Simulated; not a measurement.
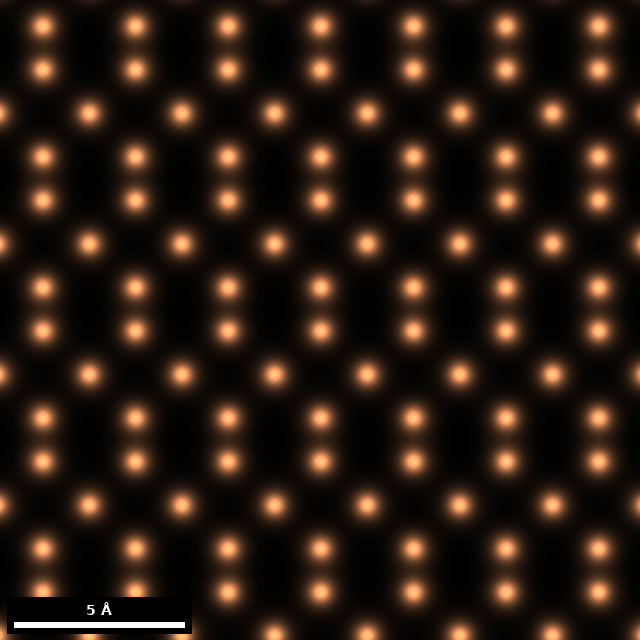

Projected-potential map of Rh (P6/mmm, No. 191) along [100]. Computed as the sum of neutral-atom potentials (tabulated electron scattering factors, B = 0.8 Å²) projected along the beam and smoothed by 0.25 Å; brighter is more positive. Structure: coordinates from a relaxation with DFT, BLYP, plane waves (420 eV) with PAW, scalar-relativistic; the starting structure was generated, so it need not be a known form of this composition.

Question: What can be read from this image?

Answer: The columns repeat on a rectangular net of 2.71 × 3.83 Å (plane group p2mm). All columns are alike (Rh). The shortest distance between visible columns is 1.28 Å in projection. Along the beam the structure repeats every 4.42 Å (by the cell; the image doesn't show it).

Question: What mean inner potential do neutral atoms give for this crystal?

Answer: About 29 V (the sum of the forward scattering factors over the cell volume; bonding usually lowers the true value).

Run time: the BLYP relaxation behind this (3 atoms in its input) needed 10 s of wall time on 2 threads (processor not recorded). The program was a development build.
